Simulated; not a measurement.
AlIn3Sb4: geometry relaxation (part 1 of 3)

- system: AlIn3Sb4 (P-4m2, 8 atoms in the cell)
- method: DFT, r2SCAN, plane waves, PAW, no spin polarisation

The structure was built on a prototype by a generator; it need not be a known phase. The geometry comes from this level: PBE.

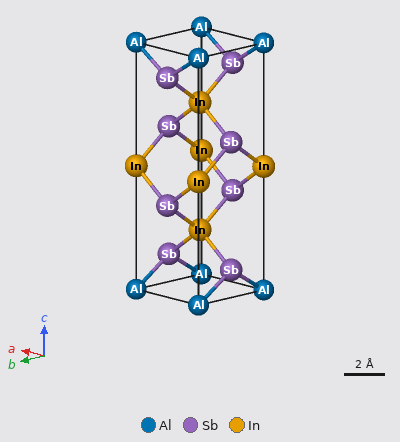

Figure 1. The structure as given in the input (ball-and-stick view of the cell of the calculation, seen at an oblique angle). An atom can appear more than once, as a periodic image. Near neighbours in the periodic cell (some may lie outside the picture): Al has 4 Sb at 2.74 Å; Sb has 2 Al at 2.74 Å and 2 In at 2.87 Å; In has 4 Sb at 2.86 to 2.87 Å; Sb has 4 In at 2.86 Å.

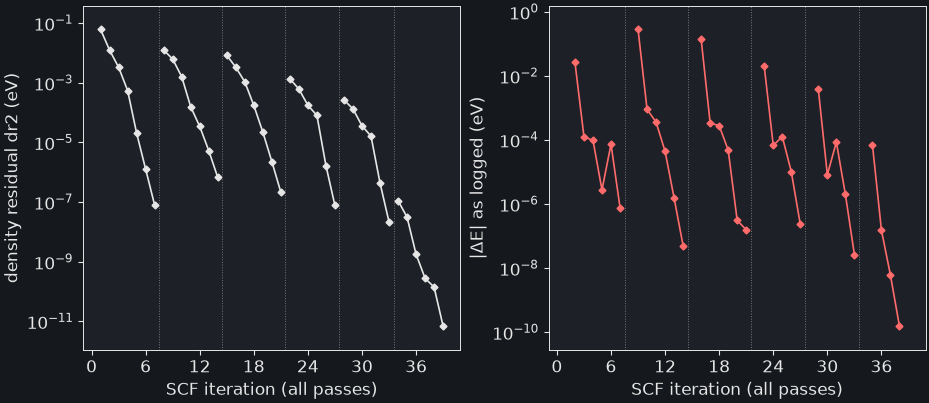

Figure 2. Convergence of the self-consistent field: density residual dr2 and size of the energy change against the SCF iteration. The dotted lines part the SCF passes of the relaxation: geometry steps, rejected trials and re-solves on a re-selected basis. The 6 passes take 6 to 7 iterations each, 39 in all.

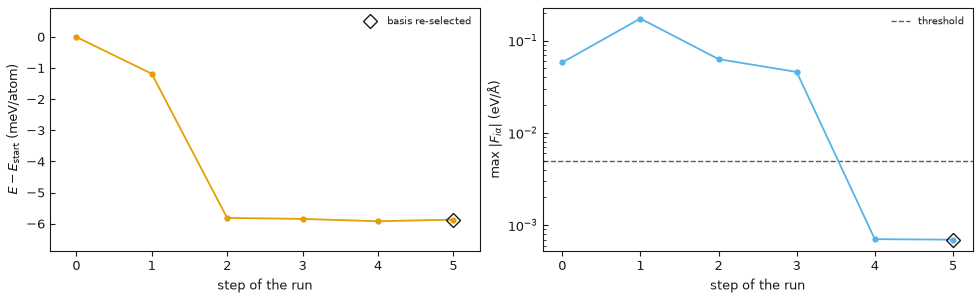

Figure 3. Progress of the relaxation, step by step (the first geometry is step 0 here and step 1 in the log).

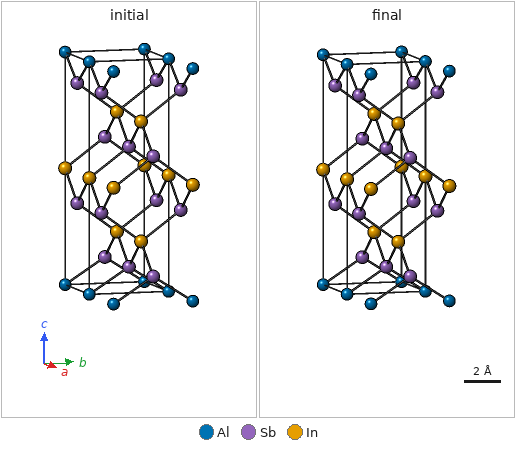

Figure 4. Before (left) and after (right) the relaxation, at one scale (ball-and-stick view of the cell of the calculation, repeated 2 × 1 × 1, seen slightly off an axis). After 4 geometry steps the energy has fallen by 5.9 meV per atom. The largest force component goes from 0.058 to 0.0007 eV/Å. Pressure: −1.50 GPa at the start and −0.01 GPa at the end. The largest moves relative to the cell, 0.008 Å, are those of Sb2 and Sb8. By element the largest moves are Sb 0.008 Å, In 0.006 Å. Al stays in place. The drawn cell changes as follows: a = b 4.620 → 4.567 Å (−1.1 %), c 13.059 → 12.906 Å (−1.2 %); the volume changes by −3.4 %. Among the contacts that change: In3–Sb4 2.858 → 2.823 Å, In7–Sb8 2.866 → 2.832 Å, Al1–Sb2 2.736 → 2.709 Å. The space group stays P-4m2 (No. 115). A last SCF at the same geometry on a re-selected plane-wave basis shifts the energy by +0.1 meV per atom. (Atoms are counted from 1 in the order of the input.)

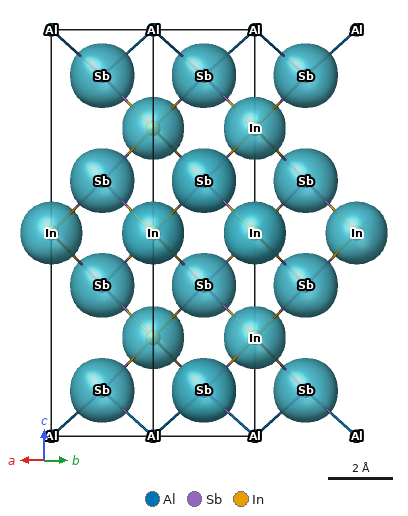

Figure 5. Isosurface of the valence electron density at 0.5 e/Å³ (cyan), seen along [110]. Sticks mark near contacts. The outline is the cell set on symmetry axes. At this value the density breaks into separate islands; it holds about 70 % of the electrons treated as valence (semicore included). It is pinched off along the Al–Sb (2.71 Å) and In–Sb (2.82 Å) contacts. On the grid the lowest density along these lines, outside the cores, is 0.3 e/Å³ (Al–Sb, 2.71 Å) and 0.35 e/Å³ (In–Sb, 2.82 Å). The plotted fields are those of the smooth pseudo-waves, so they aren't physical inside the PAW spheres.

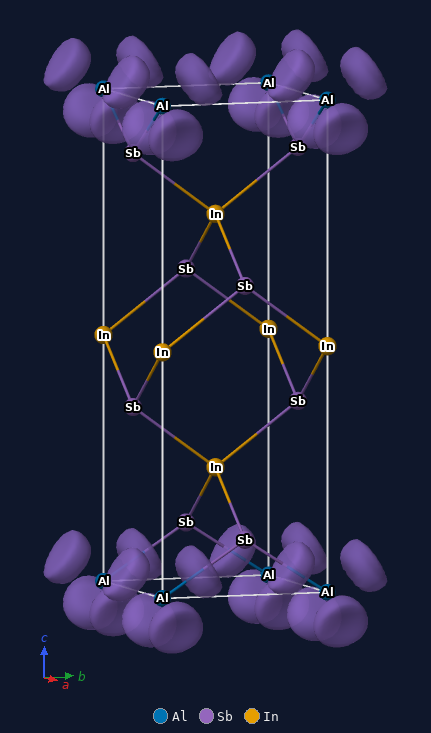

Figure 6. Isosurface of the electron localisation function at 0.75 (purple), seen slightly off an axis. Only the valence region is drawn (cores and ρ < 0.01 e/Å³ removed). Sticks mark near contacts. The outline is the cell set on symmetry axes. Along the contacts the grid gives the following. Al–Sb (2.71 Å): the ELF peaks at about 0.90 between the atoms (a shared electron pair). In–Sb (2.82 Å): the ELF peaks at about 0.70 between the atoms.

These pictures come from the run below.

**The input**
```yaml
crystal:
  lattice:
    - [4.6201272277, 0.0, 0.0]
    - [0.0, 4.6201272277, 0.0]
    - [0.0, 0.0, 13.0587472412]
  atoms:
    - { symbol: Al, position: [0.0, 0.0, 0.0] }
    - { symbol: Sb, position: [0.0, 0.5, 0.1123067488] }
    - { symbol: In, position: [0.5, 0.5, 0.2421928492] }
    - { symbol: Sb, position: [0.5, 0.0, 0.3710171789] }
    - { symbol: In, position: [0.0, 0.0, 0.5] }
    - { symbol: Sb, position: [0.0, 0.5, 0.6289828211] }
    - { symbol: In, position: [0.5, 0.5, 0.7578071508] }
    - { symbol: Sb, position: [0.5, 0.0, 0.8876932512] }
kpoints:
  mp_grid: { grid: [6, 6, 2] }
hamiltonian:
  xc: r2scan
scf:
  occupations: { method: fermi_dirac, width: 0.02 }
relax:
  f_tol: 0.005
  cell: {}
output:
  write_density: true
  write_potential: true
  elf: true
  volumetric_format: npy
```

Run as:
```bash
dft run input.yaml --threads 4 --pin off --max-ram 6451MiB --backend cpu --events-out ev --progress --plain --runs-dir out
```

**Log**
```
Engine: dft, x86_64-unknown-linux-gnu
Pseudopotentials: kind: paw
Pseudopotential: Al, paw, valence charge 3, recommended cutoff 500 eV (meta_gga), Al.paw
Pseudopotential: Sb, paw, valence charge 15, recommended cutoff 500 eV (meta_gga), Sb.paw
Pseudopotential: In, paw, valence charge 13, recommended cutoff 500 eV (meta_gga), In.paw
Functional definition: r2SCAN
  parameter k0 = 0.174
  parameter k1 = 0.065
  parameter a1 = 4.9479
  exchange = r2scan_x(k0 = k0, k1 = k1, a1 = a1)
  correlation = r2scan_c
Crystal: 8 atoms, lattice volume = 278.746 Å³
Basis set: ecut = 500 eV, 7059 PW (Γ), exchange–correlation on 144×144×384 points (64 copies of the dense FFT grid, shifted against one another)
Bands: 62, of which v1, the nominal top of the filled ones, is band 51 counted from 1 (50 counted from 0)
Symmetry: 8 space group operations
Space group: P-4m2 (ITA 115), of the structure as read, at distance tolerance 6.5e-5 Å
k-points: 20 of 72
Non-local potential: Al, projectors of the file, l = 0: 2, l = 1: 2, l = 2: 1
Non-local potential: Sb, projectors of the file, l = 0: 2, l = 1: 2, l = 2: 2, l = 3: 2
Non-local potential: In, projectors of the file, l = 0: 2, l = 1: 2, l = 2: 2, l = 3: 2
PAW form: soft (Blöchl's): semilocal exchange-correlation on the pseudo side does not see the compensation charge
PAW frozen core: Al, regenerated for the run's functional (the file was generated under x = pbe(κ = 0.804, μ = 0.2195149727645171), c = pbe(β = 0.06672455060314922))
PAW frozen core: Sb, regenerated for the run's functional (the file was generated under x = pbe(κ = 0.804, μ = 0.2195149727645171), c = pbe(β = 0.06672455060314922))
PAW frozen core: In, regenerated for the run's functional (the file was generated under x = pbe(κ = 0.804, μ = 0.2195149727645171), c = pbe(β = 0.06672455060314922))
PAW one-centre angular grid: Al, 302 points (default); XC on 160 Gauss nodes
PAW one-centre angular grid: Sb, 590 points (default); XC on 160 Gauss nodes
PAW one-centre angular grid: In, 590 points (default); XC on 289 of its mesh's 2783 points in the sphere
Initial density: superposition of atomic densities (neutral atoms: chi_scale 0, normalization atom), corrected by the library's trained network
Initial wavefunctions: pseudopotential atomic-orbital guess
Functional: x = r2scan, c = r2scan; τ floored in thin density (d = 2e-4 eV/Å³)
SCF iter   1: F=—  HF=-43374.236509 eV  |F-HF|=—  |Δ(HF+E_count)|=         —  Δρ=5.53e-3  dr2=6.14e-2  dr2_τ=2.20e-2  ethr=1.77e-3  ⟨swp⟩=7.1  Hψ=5263  notcnv=0
preconditioner: auto → Resta (q_TF=auto, 2.307 Å⁻¹)  ε∞=2.8  [insulator: Δε(μ)=0.192 eV  Ē_g=12.979 eV  σ=0.020 eV  W_gap=0.98  n_scr=56 (ndim 8)  ℏωp=17.5 eV  f_vac=0.099  D(μ)=0.03/eV (n_scr^D=0)  ε∞_Penn≈2.8]
SCF iter   2: F=—  HF=-43374.263071 eV  |F-HF|=—  |Δ(HF+E_count)|=   2.66e-2  Δρ=2.37e-3  dr2=1.24e-2  dr2_τ=2.27e-4  ethr=6.02e-5  ⟨swp⟩=3.0  Hψ=2285  notcnv=0  defer=92
SCF iter   3: F=—  HF=-43374.263196 eV  |F-HF|=—  |Δ(HF+E_count)|=   1.25e-4  Δρ=7.71e-4  dr2=3.32e-3  dr2_τ=3.16e-5  ethr=1.22e-5  ⟨swp⟩=2.0  Hψ=1475  notcnv=0  defer=92
SCF iter   4: F=—  HF=-43374.263099 eV  |F-HF|=—  |Δ(HF+E_count)|=   9.64e-5  Δρ=2.69e-4  dr2=5.50e-4  dr2_τ=4.96e-6  ethr=3.26e-6  ⟨swp⟩=2.0  Hψ=1443  notcnv=0  defer=92
SCF iter   5: F=—  HF=-43374.263102 eV  |F-HF|=—  |Δ(HF+E_count)|=   2.75e-6  Δρ=6.90e-5  dr2=2.04e-5  dr2_τ=4.57e-7  ethr=5.40e-7  ⟨swp⟩=1.9  Hψ=1287  notcnv=0  defer=92
SCF iter   6: F=—  HF=-43374.263176 eV  |F-HF|=—  |Δ(HF+E_count)|=   7.36e-5  Δρ=1.72e-5  dr2=1.27e-6  dr2_τ=2.86e-8  ethr=2.00e-8  ⟨swp⟩=3.0  Hψ=2212  notcnv=0  defer=92
SCF iter   7: F=-43374.263176 eV  HF=-43374.263176 eV  |F-HF|=4.52e-8  |Δ(HF+E_count)|=   7.73e-7  Δρ=5.08e-6  dr2=7.88e-8  dr2_τ=1.81e-9  ethr=9.80e-11  ⟨swp⟩=7.7  Hψ=8785  notcnv=0
SCF 1 converged in 7 iterations: F = -43374.263176 eV  dr2 = 7.88e-8
  greatest PAW one-centre occupation: 0.993 electrons in one spin orbital (limit 2), on the Sb atom at site 5 (counted from 0), in its partial waves of l = 2
relax step   1: F+E_penalty+E_count = -43374.26317646 eV  Δ(F+E_penalty+E_count) = +0.000e0 eV  max|allowed force component| = 5.804e-2 eV/Å  Δτ_max = 0.0000 Å  P = -1.505 GPa  Ω = 278.746 Å³  (7 SCF iters, dr2 threshold 1.00e-7 eV, accepted)
Crystal: 8 atoms, lattice volume = 261.616 Å³
Basis set: ecut = 500 eV, 6579 PW (Γ), exchange–correlation on 144×144×384 points (64 copies of the dense FFT grid, shifted against one another)
Initial density: handed on by an earlier stage of this run
Initial wavefunctions: those handed on with the density
iter 1 solved again at ethr=1.29e-5 eV; its pass at ethr=3.10e-3 eV (dr2=1.31e-2 eV) is discarded
SCF iter   1: F=—  HF=-43373.989911 eV  |F-HF|=—  |Δ(HF+E_count)|=         —  Δρ=1.97e-3  dr2=1.25e-2  dr2_τ=1.67e-1  ethr=1.29e-5  ⟨swp⟩=3.9  Hψ=6630  notcnv=0
preconditioner: auto → Resta (q_TF=auto, 2.332 Å⁻¹)  ε∞=2.9  [insulator: Δε(μ)=0.532 eV  Ē_g=13.173 eV  σ=0.020 eV  W_gap=1.00  n_scr=56 (ndim 8)  ℏωp=18.1 eV  f_vac=0.058  D(μ)=0.00/eV (n_scr^D=0)  ε∞_Penn≈2.9]
SCF iter   2: F=—  HF=-43374.271318 eV  |F-HF|=—  |Δ(HF+E_count)|=   2.81e-1  Δρ=1.50e-3  dr2=6.22e-3  dr2_τ=8.74e-5  ethr=1.23e-5  ⟨swp⟩=5.1  Hψ=3377  notcnv=0
SCF iter   3: F=—  HF=-43374.272214 eV  |F-HF|=—  |Δ(HF+E_count)|=   8.96e-4  Δρ=7.26e-4  dr2=1.60e-3  dr2_τ=1.41e-5  ethr=6.10e-6  ⟨swp⟩=1.8  Hψ=1296  notcnv=0
SCF iter   4: F=—  HF=-43374.272572 eV  |F-HF|=—  |Δ(HF+E_count)|=   3.59e-4  Δρ=1.37e-4  dr2=1.56e-4  dr2_τ=3.94e-6  ethr=1.57e-6  ⟨swp⟩=2.0  Hψ=1568  notcnv=0
SCF iter   5: F=—  HF=-43374.272616 eV  |F-HF|=—  |Δ(HF+E_count)|=   4.37e-5  Δρ=8.04e-5  dr2=3.44e-5  dr2_τ=1.93e-7  ethr=1.53e-7  ⟨swp⟩=2.2  Hψ=1730  notcnv=0
SCF iter   6: F=—  HF=-43374.272618 eV  |F-HF|=—  |Δ(HF+E_count)|=   1.54e-6  Δρ=3.62e-5  dr2=5.33e-6  dr2_τ=6.40e-8  ethr=3.37e-8  ⟨swp⟩=1.8  Hψ=1286  notcnv=0
SCF iter   7: F=-43374.272618 eV  HF=-43374.272618 eV  |F-HF|=6.30e-8  |Δ(HF+E_count)|=   4.92e-8  Δρ=1.66e-5  dr2=6.72e-7  dr2_τ=9.30e-9  ethr=7.84e-10  ⟨swp⟩=8.1  Hψ=8561  notcnv=0
SCF 2 converged in 7 iterations: F = -43374.272618 eV  dr2 = 6.72e-7
  greatest PAW one-centre occupation: 0.993 electrons in one spin orbital (limit 2), on the Sb atom at site 3 (counted from 0), in its partial waves of l = 2
relax step   2: F+E_penalty+E_count = -43374.27261762 eV  Δ(F+E_penalty+E_count) = -9.441e-3 eV  max|allowed force component| = 1.735e-1 eV/Å  Δτ_max = 0.0339 Å  P = +1.454 GPa  Ω = 261.616 Å³  energy of the carried Pulay correction = +8.721e-4 eV  (7 SCF iters, dr2 threshold 8.00e-7 eV, accepted)
Crystal: 8 atoms, lattice volume = 269.439 Å³
Basis set: ecut = 500 eV, 6843 PW (Γ), exchange–correlation on 144×144×384 points (64 copies of the dense FFT grid, shifted against one another)
iter 1 solved again at ethr=8.21e-6 eV; its pass at ethr=3.10e-3 eV (dr2=8.37e-3 eV) is discarded
SCF iter   1: F=—  HF=-43374.169867 eV  |F-HF|=—  |Δ(HF+E_count)|=         —  Δρ=1.72e-3  dr2=8.34e-3  dr2_τ=1.03e-1  ethr=8.21e-6  ⟨swp⟩=3.5  Hψ=6200  notcnv=0
preconditioner: auto → Resta (q_TF=auto, 2.320 Å⁻¹)  ε∞=2.9  [insulator: Δε(μ)=0.511 eV  Ē_g=13.021 eV  σ=0.020 eV  W_gap=1.00  n_scr=56 (ndim 8)  ℏωp=17.8 eV  f_vac=0.086  D(μ)=0.00/eV (n_scr^D=0)  ε∞_Penn≈2.9]
SCF iter   2: F=—  HF=-43374.309020 eV  |F-HF|=—  |Δ(HF+E_count)|=   1.39e-1  Δρ=1.16e-3  dr2=3.32e-3  dr2_τ=1.06e-4  ethr=8.18e-6  ⟨swp⟩=3.8  Hψ=3008  notcnv=0
SCF iter   3: F=—  HF=-43374.309354 eV  |F-HF|=—  |Δ(HF+E_count)|=   3.34e-4  Δρ=6.85e-4  dr2=1.07e-3  dr2_τ=1.26e-5  ethr=3.25e-6  ⟨swp⟩=1.1  Hψ=1241  notcnv=0
SCF iter   4: F=—  HF=-43374.309632 eV  |F-HF|=—  |Δ(HF+E_count)|=   2.79e-4  Δρ=1.11e-4  dr2=1.74e-4  dr2_τ=1.92e-6  ethr=1.05e-6  ⟨swp⟩=2.4  Hψ=1891  notcnv=0
SCF iter   5: F=—  HF=-43374.309681 eV  |F-HF|=—  |Δ(HF+E_count)|=   4.82e-5  Δρ=7.56e-5  dr2=2.23e-5  dr2_τ=1.93e-7  ethr=1.71e-7  ⟨swp⟩=1.9  Hψ=1332  notcnv=0
SCF iter   6: F=—  HF=-43374.309681 eV  |F-HF|=—  |Δ(HF+E_count)|=   3.07e-7  Δρ=2.47e-5  dr2=2.28e-6  dr2_τ=1.00e-7  ethr=2.18e-8  ⟨swp⟩=2.0  Hψ=1452  notcnv=0
SCF iter   7: F=-43374.309681 eV  HF=-43374.309681 eV  |F-HF|=5.17e-9  |Δ(HF+E_count)|=   1.56e-7  Δρ=8.18e-6  dr2=2.14e-7  dr2_τ=2.03e-9  ethr=7.84e-10  ⟨swp⟩=10.0  Hψ=8381  notcnv=0
SCF 3 converged in 7 iterations: F = -43374.309681 eV  dr2 = 2.14e-7
relax step   3: F+E_penalty+E_count = -43374.30968098 eV  Δ(F+E_penalty+E_count) = -3.706e-2 eV  max|allowed force component| = 6.307e-2 eV/Å  Δτ_max = 0.0370 Å  P = -0.046 GPa  Ω = 269.439 Å³  energy of the carried Pulay correction = +4.671e-4 eV  (7 SCF iters, dr2 threshold 8.00e-7 eV, accepted)
Crystal: 8 atoms, lattice volume = 269.720 Å³
iter 1 solved again at ethr=1.30e-6 eV; its pass at ethr=3.10e-3 eV (dr2=1.32e-3 eV) is discarded
SCF iter   1: F=—  HF=-43374.289947 eV  |F-HF|=—  |Δ(HF+E_count)|=         —  Δρ=7.92e-4  dr2=1.36e-3  dr2_τ=2.22e-2  ethr=1.30e-6  ⟨swp⟩=3.0  Hψ=5394  notcnv=0
preconditioner: auto → Resta (q_TF=auto, 2.320 Å⁻¹)  ε∞=2.9  [insulator: Δε(μ)=0.447 eV  Ē_g=13.032 eV  σ=0.020 eV  W_gap=1.00  n_scr=56 (ndim 8)  ℏωp=17.8 eV  f_vac=0.080  D(μ)=0.00/eV (n_scr^D=0)  ε∞_Penn≈2.9]
SCF iter   2: F=—  HF=-43374.309748 eV  |F-HF|=—  |Δ(HF+E_count)|=   1.98e-2  Δρ=5.23e-4  dr2=6.16e-4  dr2_τ=2.29e-5  ethr=1.30e-6  ⟨swp⟩=3.1  Hψ=2743  notcnv=0
SCF iter   3: F=—  HF=-43374.309815 eV  |F-HF|=—  |Δ(HF+E_count)|=   6.70e-5  Δρ=3.09e-4  dr2=1.76e-4  dr2_τ=2.41e-6  ethr=6.03e-7  ⟨swp⟩=1.4  Hψ=1253  notcnv=0
SCF iter   4: F=—  HF=-43374.309943 eV  |F-HF|=—  |Δ(HF+E_count)|=   1.27e-4  Δρ=6.73e-5  dr2=8.06e-5  dr2_τ=1.15e-6  ethr=1.72e-7  ⟨swp⟩=2.0  Hψ=1802  notcnv=0
SCF iter   5: F=—  HF=-43374.309932 eV  |F-HF|=—  |Δ(HF+E_count)|=   1.02e-5  Δρ=2.35e-5  dr2=1.68e-6  dr2_τ=1.68e-8  ethr=7.90e-8  ⟨swp⟩=1.8  Hψ=1315  notcnv=0
SCF iter   6: F=-43374.309933 eV  HF=-43374.309933 eV  |F-HF|=2.92e-8  |Δ(HF+E_count)|=   2.29e-7  Δρ=4.87e-6  dr2=7.68e-8  dr2_τ=6.73e-9  ethr=2.44e-10  ⟨swp⟩=7.9  Hψ=8276  notcnv=0
SCF 4 converged in 6 iterations: F = -43374.309933 eV  dr2 = 7.68e-8
relax step   4: F+E_penalty+E_count = -43374.30993262 eV  Δ(F+E_penalty+E_count) = -2.516e-4 eV  max|allowed force component| = 4.580e-2 eV/Å  Δτ_max = 0.0194 Å  P = -0.083 GPa  Ω = 269.720 Å³  energy of the carried Pulay correction = +4.527e-4 eV  (6 SCF iters, dr2 threshold 2.49e-7 eV, accepted)
Crystal: 8 atoms, lattice volume = 269.225 Å³
iter 1 solved again at ethr=2.68e-7 eV; its pass at ethr=3.10e-3 eV (dr2=2.73e-4 eV) is discarded
SCF iter   1: F=—  HF=-43374.306641 eV  |F-HF|=—  |Δ(HF+E_count)|=         —  Δρ=3.41e-4  dr2=2.66e-4  dr2_τ=4.17e-3  ethr=2.68e-7  ⟨swp⟩=2.9  Hψ=5847  notcnv=0
preconditioner: auto → Resta (q_TF=auto, 2.321 Å⁻¹)  ε∞=2.9  [insulator: Δε(μ)=0.459 eV  Ē_g=13.037 eV  σ=0.020 eV  W_gap=1.00  n_scr=56 (ndim 8)  ℏωp=17.8 eV  f_vac=0.079  D(μ)=0.00/eV (n_scr^D=0)  ε∞_Penn≈2.9]
SCF iter   2: F=—  HF=-43374.310440 eV  |F-HF|=—  |Δ(HF+E_count)|=   3.80e-3  Δρ=2.30e-4  dr2=1.33e-4  dr2_τ=4.28e-6  ethr=2.61e-7  ⟨swp⟩=3.0  Hψ=2606  notcnv=0
SCF iter   3: F=—  HF=-43374.310448 eV  |F-HF|=—  |Δ(HF+E_count)|=   8.20e-6  Δρ=1.37e-4  dr2=3.62e-5  dr2_τ=4.76e-7  ethr=1.31e-7  ⟨swp⟩=1.4  Hψ=1253  notcnv=0
SCF iter   4: F=—  HF=-43374.310533 eV  |F-HF|=—  |Δ(HF+E_count)|=   8.51e-5  Δρ=3.28e-5  dr2=1.63e-5  dr2_τ=3.10e-7  ethr=3.55e-8  ⟨swp⟩=2.0  Hψ=1805  notcnv=0
SCF iter   5: F=—  HF=-43374.310531 eV  |F-HF|=—  |Δ(HF+E_count)|=   2.01e-6  Δρ=1.11e-5  dr2=4.39e-7  dr2_τ=3.72e-9  ethr=1.60e-8  ⟨swp⟩=1.9  Hψ=1320  notcnv=0
SCF iter   6: F=-43374.310531 eV  HF=-43374.310531 eV  |F-HF|=1.47e-9  |Δ(HF+E_count)|=   2.62e-8  Δρ=2.43e-6  dr2=2.16e-8  dr2_τ=1.44e-9  ethr=1.29e-10  ⟨swp⟩=9.4  Hψ=7633  notcnv=0
SCF 5 converged in 6 iterations: F = -43374.310531 eV  dr2 = 2.16e-8
relax step   5: F+E_penalty+E_count = -43374.31053089 eV  Δ(F+E_penalty+E_count) = -5.983e-4 eV  max|allowed force component| = 7.069e-4 eV/Å  Δτ_max = 0.0083 Å  P = -0.003 GPa  Ω = 269.225 Å³  energy of the carried Pulay correction = +4.780e-4 eV  (6 SCF iters, dr2 threshold 1.31e-7 eV, accepted)
Initial wavefunctions: pseudopotential atomic-orbital guess (no wavefunctions were taken with the density)
iter 1 solved again at ethr=2.24e-7 eV; its pass at ethr=3.10e-3 eV (dr2=2.29e-4 eV) is discarded
```

Time and hardware: the r2SCAN relaxation behind this (8 atoms in its input) took 41 s of wall time on 4 threads of Intel Xeon 6975P-C (Granite Rapids), with a peak memory of 1.4 GiB. The host was shared, so the time is rough. The program was a development build.
